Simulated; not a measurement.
HoPt₂

Input file:

```
crystal:
  lattice:
    - [0.0, 3.6728029957, 3.6728029957]
    - [3.6728029957, 0.0, 3.6728029957]
    - [3.6728029957, 3.6728029957, 0.0]
  atoms:
    - { symbol: Ho, position: [0.5, 0.5, 0.5] }
    - { symbol: Ho, position: [0.75, 0.75, 0.75] }
    - { symbol: Pt, position: [0.125, 0.125, 0.125] }
    - { symbol: Pt, position: [0.625, 0.125, 0.125] }
    - { symbol: Pt, position: [0.125, 0.125, 0.625] }
    - { symbol: Pt, position: [0.125, 0.625, 0.125] }
basis:
  ecutwfc: 690
kpoints:
  mp_grid: { grid: [8, 8, 8] }
hamiltonian:
  xc: pbe
  pseudopotentials:
    kind: paw
    paw: { Ho: "pseudopotentials/pbe/nc/lanthanide_3plus/Ho.nc.paw" }
scf:
  occupations: { method: gaussian, width: 0.1 }
output:
  forces: true
  stress: true
  eigenvalues: true
  write_density: true
  write_potential: true
  elf: true
  volumetric_format: npy
```

Launched as:

```sh
dft run input.yaml --threads 1 --pin off --max-ram 2816MiB --backend cpu --events-out ev --progress --plain --runs-dir out
```

Below, planes, directions and counts refer to the conventional cell (a = 7.35 Å, b = 7.35 Å, c = 7.35 Å, α = 90.00°, β = 90.00°, γ = 90.00°).

Space group Fd-3m; a generated structure, not necessarily the stable one; changed on purpose from its base cell (volume × 0.88); computed pressure about 29 GPa in this cell; computed without spin polarisation; no Hubbard U on the f states and no spin–orbit coupling.

Computed with DFT PBE, scalar-relativistic, plane waves, PAW; 4f electrons in the core of a trivalent norm-conserving potential.

Q: What can the converged valence pseudo-density and electron localisation function tell about the bonding?

A: Pt–Pt (2.60 Å): ρ at the midpoint is about 0.54 e/Å³; the ELF is about 0.35 at the midpoint (no shared electron pair shows on this line).
Ho–Pt (3.05 Å): ρ is about 0.23 e/Å³ halfway; the ELF is about 0.25 at the midpoint; no shared electron pair shows on this line.
Ho–Ho (3.18 Å): ρ at the midpoint is about 0.1 e/Å³; the ELF is about 0.05 at the midpoint; no shared electron pair shows on this line.

Q: Metal or insulator at this level of theory?

A: It has no gap at the Fermi level in this calculation.

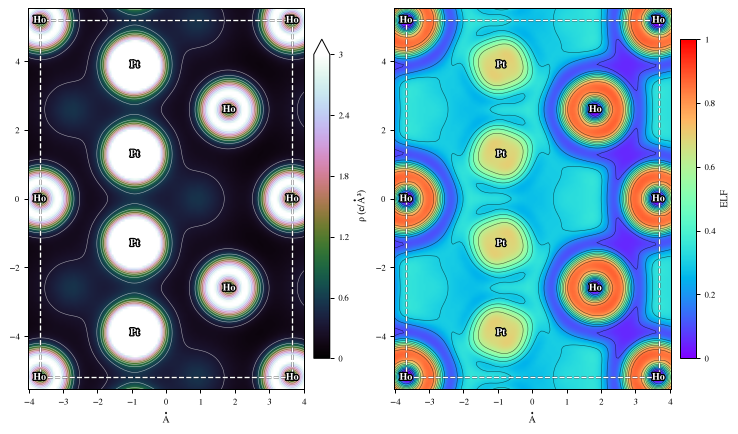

Computed valence pseudo-density and electron localisation function on the (011) plane of the conventional cell, in this order. 

In a pseudopotential calculation such maps are meaningful between the atoms, not at the nuclei.

Run time: the PBE single point behind this (6 atoms in its input) took 20 s (wall time) on one thread of Arm Neoverse V2, with a peak memory of 0.53 GiB. The host was shared, and the program was a development build.
